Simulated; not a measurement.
System: BeH₂, space group Pm (No. 6) (cell built by us, not taken from a database).

Input file:
```
crystal:
  lattice:
    - [4.3130819925, 0.0, 0.0008282888]
    - [0.0, 7.6195437051, 0.0]
    - [-0.001403497, 0.0, 4.3115018714]
  atoms:
    - { symbol: Be, position: [0.0156794206, 0.7500098722, 0.9776520189] }
    - { symbol: Be, position: [0.0156794206, 0.2499901278, 0.9776520189] }
    - { symbol: Be, position: [0.7330121987, 0.0, 0.304186429] }
    - { symbol: Be, position: [0.2058508678, 0.0, 0.6582590863] }
    - { symbol: Be, position: [0.3402209816, 0.5, 0.2630333879] }
    - { symbol: Be, position: [0.6943905832, 0.5, 0.7908380687] }
    - { symbol: H, position: [0.7698896459, 0.8435665306, 0.1284025065] }
    - { symbol: H, position: [0.2668193852, 0.846707356, 0.8391538731] }
    - { symbol: H, position: [0.165108844, 0.6568652303, 0.2256620017] }
    - { symbol: H, position: [0.8757803719, 0.6527812915, 0.7285568716] }
    - { symbol: H, position: [0.7698896459, 0.1564334694, 0.1284025065] }
    - { symbol: H, position: [0.2668193852, 0.153292644, 0.8391538731] }
    - { symbol: H, position: [0.165108844, 0.3431347697, 0.2256620017] }
    - { symbol: H, position: [0.8757803719, 0.3472187085, 0.7285568716] }
    - { symbol: H, position: [0.8849199742, 0.0, 0.592296638] }
    - { symbol: H, position: [0.403134501, 0.0, 0.3866274954] }
    - { symbol: H, position: [0.4228226982, 0.5, 0.593306117] }
    - { symbol: H, position: [0.6284966598, 0.5, 0.1116282728] }
basis:
  ecutwfc: 420
kpoints:
  mp_grid: { grid: [6, 4, 6] }
hamiltonian:
  xc: pbe
scf:
  occupations: { method: fixed }
output:
  eigenvalues: true
phonons:
  method: dfpt
  dielectric: true
  rigid_motions: translations
```

Run as:
```bash
dft run input.yaml --threads 1 --pin off --max-ram 2560MiB --backend cpu --events-out ev --progress --plain --runs-dir out
```

Computed with an electronic-structure code: harmonic phonon frequencies at the zone centre with atoms at rest in the given cell, without the long-range term of polar modes, the three translations left out, imaginary frequencies are negative; plane waves with PAW datasets, Γ-centred k mesh. Level: PBE, no spin polarisation.

- wave cutoff: 420 eV
- k mesh: 6×4×6
- occupations: fixed
- pressure: 0 GPa
- phonon method: linear response

What does the calculation give for the zone-centre optical phonon frequencies (the three acoustic modes are left out)?

No frequency is imaginary, so the structure is stable to these displacements (zone-boundary modes weren't tested here). The highest mode lies at 2128.4 cm⁻¹ (without the field of polar modes).

| frequency (cm⁻¹) |
| --- |
| 201.2 |
| 205.8 |
| 208.4 |
| 251.1 |
| 266.7 |
| 312.5 |
| 316.7 |
| 317.5 |
| 358.6 |
| 391.0 |
| 398.9 |
| 426.0 |
| 447.0 |
| 452.8 |
| 460.1 |
| 482.0 |
| 524.1 |
| 533.7 |
| 584.7 |
| 590.1 |
| 602.0 |
| 643.7 |
| 649.3 |
| 694.2 |
| 705.8 |
| 752.8 |
| 773.0 |
| 906.6 |
| 911.7 |
| 1016.3 |
| 1039.0 |
| 1049.4 |
| 1068.8 |
| 1185.6 |
| 1190.6 |
| 1276.0 |
| 1281.6 |
| 1301.8 |
| 1306.4 |
| 1879.1 |
| 1882.2 |
| 1885.0 |
| 1943.8 |
| 1961.5 |
| 1971.1 |
| 2023.9 |
| 2081.6 |
| 2093.2 |
| 2100.8 |
| 2125.5 |
| 2128.4 |

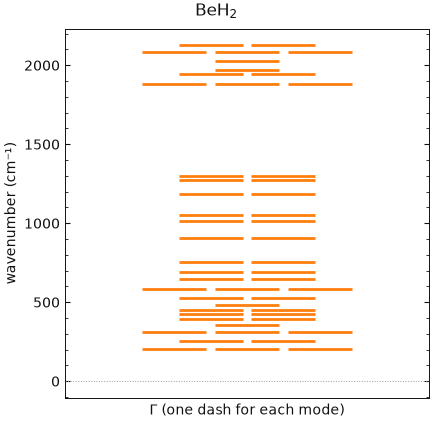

Run time: the PBE phonon run behind this needed 14 min (wall time) on one thread of Arm Neoverse V1, with a peak memory of 1.3 GiB. The host was shared, so the time is rough. The program was a development build.
